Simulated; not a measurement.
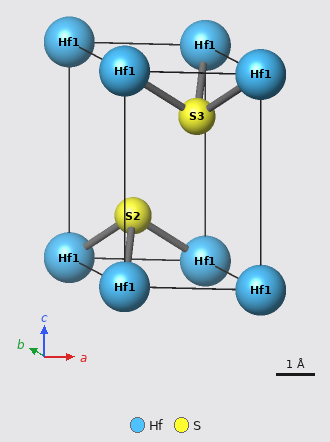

Figure 1. The input geometry of run A (ball-and-stick view of the cell of the calculation, seen slightly off an axis; atoms are numbered from 1 in the order of the input). An atom can appear more than once, as a periodic image. Near neighbours in the periodic cell (some may lie outside the picture): Hf has 6 S at 2.54 Å; S has 3 Hf at 2.54 Å.

# Two runs on HfS₂

System: HfS₂ (P-3m1, 3 atoms in the cell).
Method of run A: DFT, PBE, plane waves, PAW, no spin polarisation.

The structure was built on a prototype by a generator. The geometry comes from this level: r2scan-rvv10 (a point of a series of strains). Text and figures count atoms from 1; the logs count them from 0 in places.

## The input, run A
```yaml
crystal:
  lattice:
    - [3.6302959585, 0.0, 0.0]
    - [-1.8151479792, 3.1439285233, 0.0]
    - [0.0, 0.0, 5.8783581506]
  atoms:
    - { symbol: Hf, position: [0.0, 0.0, 0.0] }
    - { symbol: S, position: [0.3333333333, 0.6666666667, 0.2446279715] }
    - { symbol: S, position: [0.6666666667, 0.3333333333, 0.7553720285] }
kpoints:
  mp_grid: { grid: [12, 12, 4] }
  band_path:
    path:
      - [0.0, 0.0, 0.0]
      - [0.5, 0.0, 0.0]
      - [0.3333333333, 0.3333333333, 0.0]
      - [0.0, 0.0, 0.5]
      - [0.5, 0.0, 0.5]
      - [0.3333333333, 0.3333333333, 0.5]
      - [0.0, 0.25, 0.25]
      - [-0.083333, 0.002604, 0.002604]
      - [0.0, 0.5, 0.5]
    npoints: 1
hamiltonian:
  xc: pbe
scf:
  occupations: { method: fermi_dirac, width: 0.02 }
  n_extra_bands: 4
output:
  forces: true
  stress: true
  eigenvalues: true
```

Command:
```bash
dft run input.yaml --threads 2 --pin off --max-ram 20275MiB --backend cpu --events-out ev --progress --plain --runs-dir out
```

Hardware: 2 threads of AMD EPYC (Zen 3), 144 GiB of memory available, shared host.

## Output, shortened to warnings, some set-up lines, iterations and results (run A)
```
Basis set: ecut = 420 eV, 1315 PW (Γ), exchange–correlation on 50×50×80 points (8 copies of the dense FFT grid, shifted against one another)
Symmetry: 12 space group operations
k-points: 69 of 576
Initial density: superposition of atomic densities (neutral atoms: chi_scale 0, normalization atom), corrected by the library's trained network
[...]
SCF iter   1: F=—  HF=-17530.170413 eV  |F-HF|=—  |Δ(HF+E_count)|=         —  Δρ=1.42e-3  dr2=6.57e-4  ethr=1.77e-3  ⟨swp⟩=6.0  Hψ=6792  notcnv=0
SCF iter   2: F=—  HF=-17530.169969 eV  |F-HF|=—  |Δ(HF+E_count)|=   4.44e-4  Δρ=8.40e-4  dr2=2.48e-4  ethr=1.73e-6  ⟨swp⟩=2.7  Hψ=3560  notcnv=0
SCF iter   3: F=—  HF=-17530.170306 eV  |F-HF|=—  |Δ(HF+E_count)|=   3.37e-4  Δρ=1.58e-4  dr2=4.29e-5  ethr=6.53e-7  ⟨swp⟩=2.0  Hψ=2723  notcnv=0
SCF iter   4: F=—  HF=-17530.170317 eV  |F-HF|=—  |Δ(HF+E_count)|=   1.15e-5  Δρ=9.59e-5  dr2=1.76e-5  ethr=1.13e-7  ⟨swp⟩=3.0  Hψ=3465  notcnv=0
SCF iter   5: F=—  HF=-17530.170322 eV  |F-HF|=—  |Δ(HF+E_count)|=   5.09e-6  Δρ=7.76e-5  dr2=7.04e-6  ethr=4.63e-8  ⟨swp⟩=2.0  Hψ=2498  notcnv=0
SCF iter   6: F=—  HF=-17530.170322 eV  |F-HF|=—  |Δ(HF+E_count)|=   4.38e-8  Δρ=1.91e-5  dr2=3.32e-7  ethr=1.85e-8  ⟨swp⟩=2.0  Hψ=2591  notcnv=0
SCF iter   7: F=-17530.170323 eV  HF=-17530.170323 eV  |F-HF|=1.75e-8  |Δ(HF+E_count)|=   6.21e-7  Δρ=6.29e-6  dr2=4.45e-8  ethr=2.63e-10  ⟨swp⟩=5.9  Hψ=6905  notcnv=0
SCF 1 converged in 7 iterations: F = -17530.170323 eV  dr2 = 4.45e-8
NSCF: frozen V_eff on 9 k-points
SCF converged after 7 iterations
Free energy (F): -17530.170323 eV
Harris-Foulkes:  -17530.170323 eV  (|F-HF|=1.75e-8)
Internal energy: -17530.170323 eV  (E = F + TS)
E sigma→0 (E₀):  -17530.170323 eV
Fermi energy:    9.585077 eV
--- Per-component energies (eV) ---
  E_band       = -209.851449
  E_kinetic    = 634.717701
  E_local      = -8203.544797  (includes V_loc(G=0)·N_el)
  E_nonlocal   = -1186.824639
  E_hartree    = 3785.851205
  E_xc         = -494.245181
  E_vxc        = -440.987403  (∫ρ·V_xc dr)
  E_paw        = -8127.453522  (= ΣΔE_a)
  E_vpaw       = 1415.092858  (= ΣTr[D̂ρ^β])
  E_aug_tail   = 0.000002  (compensation charges beyond the density's cutoff)
  E_ewald      = -3938.671092
  E_smearing   = -0.000000  (= −TS)
  E_closure    = -0.000000  (closes the sum)
  Σ components = -17530.170323   (vs F -17530.170323, Δ=0.00e0)
--- Forces (eV/Å), atoms counted from 1 ---
  atom   1  Hf     0.00000000    -0.00000000     0.00000000
  atom   2  S      0.00000000    -0.00000000     0.12256108
  atom   3  S     -0.00000000     0.00000000    -0.12256108
  max |Σ_I F_I| component: 2.78e-17 eV/Å
--- Stress (GPa, compression-positive) ---
        1.817749       0.000000       0.000000
        0.000000       1.817749       0.000000
        0.000000       0.000000       2.704509
  P = ⅓ Tr σ = 2.1133 GPa (21.133 kbar)
```

The input of run B differs as follows (lines with − go, lines with + come):
```diff
-  xc: pbe
+  xc: r2scan
-  occupations: { method: fermi_dirac, width: 0.02 }
+  occupations: { method: fixed }
```

How does run B compare with run A?

The total energies belong to different methods, so their difference says nothing on which is more stable or more accurate. The gap on the mesh goes from 1.03 to 1.34 eV. The pressure goes from 2.11 to 0.97 GPa. The largest force goes from 0.123 to 0.037 eV/Å. The functional changes from PBE to r2SCAN. The SCF takes 8 iterations against 7. The default cutoff goes from 420 to 500 eV with the change. The plane waves at Γ go from 1315 to 1737. On the same kind of shared host run B took about 2.2 times as long.

## Output, shortened to warnings, some set-up lines, iterations and results (run B)
```
Basis set: ecut = 500 eV, 1737 PW (Γ), exchange–correlation on 108×108×180 points (64 copies of the dense FFT grid, shifted against one another)
Symmetry: 12 space group operations
k-points: 69 of 576
Initial density: superposition of atomic densities (neutral atoms: chi_scale 0, normalization atom), corrected by the library's trained network
[...]
SCF iter   1: F=—  HF=-17550.080233 eV  |F-HF|=—  |Δ(HF+E_count)|=         —  Δρ=6.48e-3  dr2=2.17e-2  dr2_τ=6.19e-2  ethr=1.77e-3  ⟨swp⟩=5.0  Hψ=6116  notcnv=0  defer=128
SCF iter   2: F=—  HF=-17550.097204 eV  |F-HF|=—  |Δ(HF+E_count)|=   1.70e-2  Δρ=3.57e-3  dr2=1.15e-2  dr2_τ=8.10e-4  ethr=5.72e-5  ⟨swp⟩=2.0  Hψ=3593  notcnv=0  defer=133
SCF iter   3: F=—  HF=-17550.095949 eV  |F-HF|=—  |Δ(HF+E_count)|=   1.25e-3  Δρ=2.31e-3  dr2=3.26e-3  dr2_τ=2.16e-4  ethr=3.04e-5  ⟨swp⟩=2.0  Hψ=2628  notcnv=0  defer=135
SCF iter   4: F=—  HF=-17550.096311 eV  |F-HF|=—  |Δ(HF+E_count)|=   3.62e-4  Δρ=1.00e-3  dr2=9.40e-4  dr2_τ=2.10e-5  ethr=8.57e-6  ⟨swp⟩=2.0  Hψ=1728  notcnv=0  defer=135
SCF iter   5: F=—  HF=-17550.096280 eV  |F-HF|=—  |Δ(HF+E_count)|=   3.13e-5  Δρ=1.87e-4  dr2=3.07e-5  dr2_τ=1.60e-6  ethr=2.47e-6  ⟨swp⟩=2.0  Hψ=2087  notcnv=0  defer=135
SCF iter   6: F=—  HF=-17550.096292 eV  |F-HF|=—  |Δ(HF+E_count)|=   1.20e-5  Δρ=4.77e-5  dr2=3.41e-6  dr2_τ=1.94e-7  ethr=8.08e-8  ⟨swp⟩=2.0  Hψ=2649  notcnv=0
SCF iter   7: F=—  HF=-17550.096292 eV  |F-HF|=—  |Δ(HF+E_count)|=   3.54e-8  Δρ=1.23e-5  dr2=2.16e-7  dr2_τ=3.66e-9  ethr=8.97e-9  ⟨swp⟩=2.1  Hψ=2031  notcnv=0
SCF iter   8: F=-17550.096292 eV  HF=-17550.096292 eV  |F-HF|=8.19e-10  |Δ(HF+E_count)|=   1.11e-8  Δρ=1.94e-6  dr2=4.01e-9  dr2_τ=5.42e-10  ethr=2.63e-10  ⟨swp⟩=6.7  Hψ=6812 …
SCF 1 converged in 8 iterations: F = -17550.096292 eV  dr2 = 4.01e-9
NSCF: frozen V_eff on 9 k-points
SCF converged after 8 iterations
Free energy (F): -17550.096292 eV
Harris-Foulkes:  -17550.096292 eV  (|F-HF|=8.19e-10)
Internal energy: -17550.096292 eV  (E = F + TS)
E sigma→0 (E₀):  -17550.096292 eV
Fermi energy:    8.832487 eV
--- Per-component energies (eV) ---
  E_band       = -234.856822
  E_kinetic    = 634.432858
  E_local      = -8202.174350  (includes V_loc(G=0)·N_el)
  E_nonlocal   = -1191.577693
  E_hartree    = 3784.969024
  E_xc         = -467.069625
  E_vxc        = -482.140781  (∫ρ·V_xc dr)
  E_paw        = -8170.107404  (= ΣΔE_a)
  E_vpaw       = 1413.593293  (= ΣTr[D̂ρ^β])
  E_aug_tail   = 0.000001  (compensation charges beyond the density's cutoff)
  E_vtau       = 23.074919  (kinetic-family band-sum trace: ∫τ·v_τ [+ j·A + Jᵃ·Aᵃ] dr)
  E_ewald      = -3938.671092
  E_core_change = 0.101988  (= ΣΔE_core)
  E_smearing   = -0.000000  (= −TS)
  E_closure    = -0.000000  (closes the sum)
  Σ components = -17550.096292   (vs F -17550.096292, Δ=0.00e0)
--- Forces (eV/Å), atoms counted from 1 ---
  atom   1  Hf     0.00000000     0.00000000     0.00000000
  atom   2  S      0.00000000    -0.00000000    -0.03660573
  atom   3  S     -0.00000000     0.00000000     0.03660573
  max |Σ_I F_I| component: 9.25e-18 eV/Å
--- Stress (GPa, compression-positive) ---
        0.970027       0.000000       0.000000
        0.000000       0.970027       0.000000
        0.000000       0.000000       0.964756
  P = ⅓ Tr σ = 0.9683 GPa (9.683 kbar)
```

## The two runs side by side

| quantity | run A | run B |
| --- | --- | --- |
| outcome | converged | converged |
| free energy per atom (eV) | −5843.3901 | −5850.0321 |
| gap on the mesh (eV) | 1.03 | 1.34 |
| pressure (GPa) | 2.11 | 0.97 |
| largest force (eV/Å) | 0.123 | 0.037 |
| SCF iterations | 7 | 8 |
| irreducible k-points | 69 | 69 |
| plane waves at Γ | 1315 | 1737 |
| wall time (shared host) | 2.3 s | 5.2 s |

For both runs: Spin–orbit coupling is left out, which matters for Hf.
